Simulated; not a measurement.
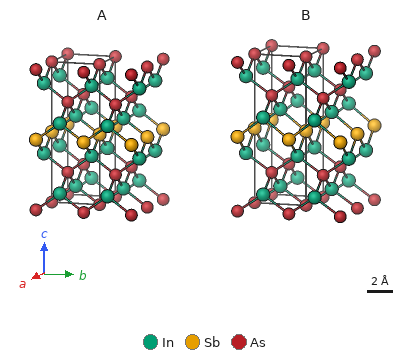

Two geometries of a crystal of In₄SbAs₃ (a generated structure, set up in P-4m2) (coarse preliminary run), drawn at one scale. One is the start of a relaxation, the other its converged end. A ball-and-stick model of the cell of the calculation, repeated 2 × 2 × 1 with one cell outlined, seen slightly off an axis.

Theory: DFT PBE, scalar-relativistic, plane waves, PAW. Settings: plane-wave cutoff 420 eV; k-point mesh 4 × 4 × 2; occupations gaussian; smearing width 0.1 eV; no spin polarisation; cell and atoms relaxed; force threshold 0.04 eV/Å; at most 70 steps.

Which of the two is the end point?

Structure B is the relaxed one. Over 3 accepted moves (4 points after the start) the energy falls by 270 meV per atom. The largest force component goes from 1.9 to 0.012 eV/Å. Pressure: 15.70 GPa at the start and 0.13 GPa at the end. At 1 point the geometry stayed and the basis and grid were re-selected for the new cell (energy shift of 1.5 meV per atom at most each time). The largest moves relative to the cell, 0.17 Å, are those of In atoms. Largest moves by element: In 0.17 Å, As 0.11 Å. Sb stays in place. The volume changes by +22.8 %, with a = b 4.161 → 4.480 Å (+7.7 %), c 11.768 → 12.466 Å (+5.9 %). Near-neighbour distances that change, for instance: In–Sb 2.548 → 2.826 Å, As–In 2.548 → 2.697 Å. Among the angles between lasting bonds that change: Sb–In–Sb 109.5° → 104.8°, In–Sb–In 109.5° → 104.8°, In–As–In 109.5° → 112.3°. The space group stays P-4m2 (No. 115).

Limits of the set-up: the k-point mesh is coarse for a cell with partly filled bands.

The PBE cell relaxation behind this (8 atoms in its input) took 73 s of wall time on one thread of Arm Neoverse V2, with a peak memory of 0.52 GiB. Command: `dft run input.yaml --threads 1 --pin off --max-ram 2560MiB --backend cpu --events-out ev --progress --plain --runs-dir out`. The host was shared, so the time is rough. The program was a development build.
